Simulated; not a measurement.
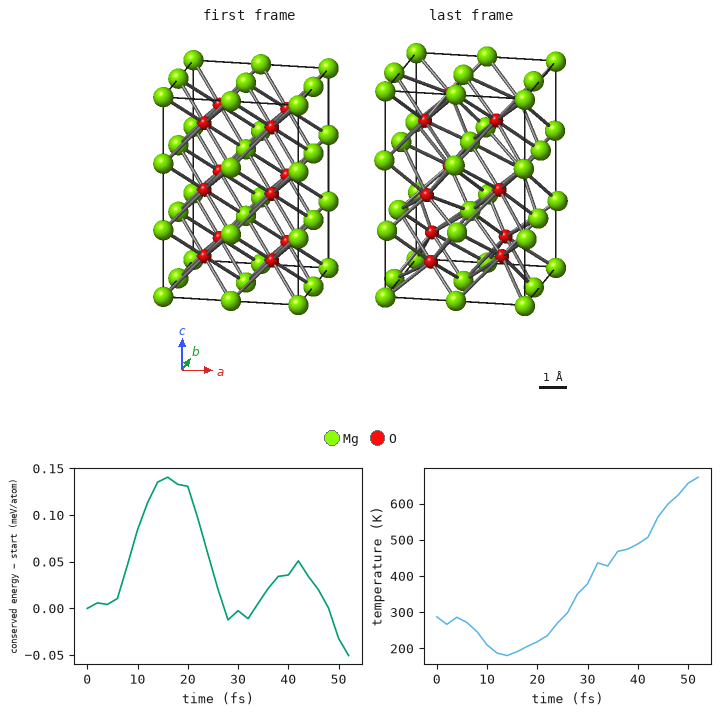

A Born-Oppenheimer molecular dynamics run of a 24-atom cell of MgO (built on the CsCl type), of which 52 fs are on record. Style: ball-and-stick. Shown: the simulation cell, slightly off an axis. Bonds to atoms that aren't drawn are left out.

Method: DFT, PBE, plane waves, PAW. Set-up: plane-wave cutoff 420 eV; k-point mesh 4 × 4 × 2; Fermi-Dirac smearing 0.026 eV; Langevin thermostat and barostat (NPT); set temperature 300 K; time step 2 fs.

Q: How well is the energy conserved, and can the run be trusted?

A: The conserved quantity stays between −0.051 and 0.14 meV per atom of its start. A straight-line fit has a slope that amounts to −0.07 meV per atom over 52 fs (0.1 % of the mean kinetic energy), and the ripple about it is 0.2 % of the kinetic energy's fluctuation. With a drift under 2 % and a ripple under 7 %, the integration is accurate. The run was cut off by its time limit after 26 steps. Over the second half the temperature averages 496 K (spread ±111 K). That is above the set 300 K, because the structure releases potential energy faster than the thermostat removes it. The potential energy still changes at the end, so equilibrium isn't shown. The potential energy in the second half lies on average 36.2 meV per atom below the first frame. The mean pressure there is 1.7 GPa. The volume ends +10.1 % from the start.

Cost: 7.6 min on 4 threads of Arm Neoverse N1, on a shared host, peak memory 1.3 GiB.
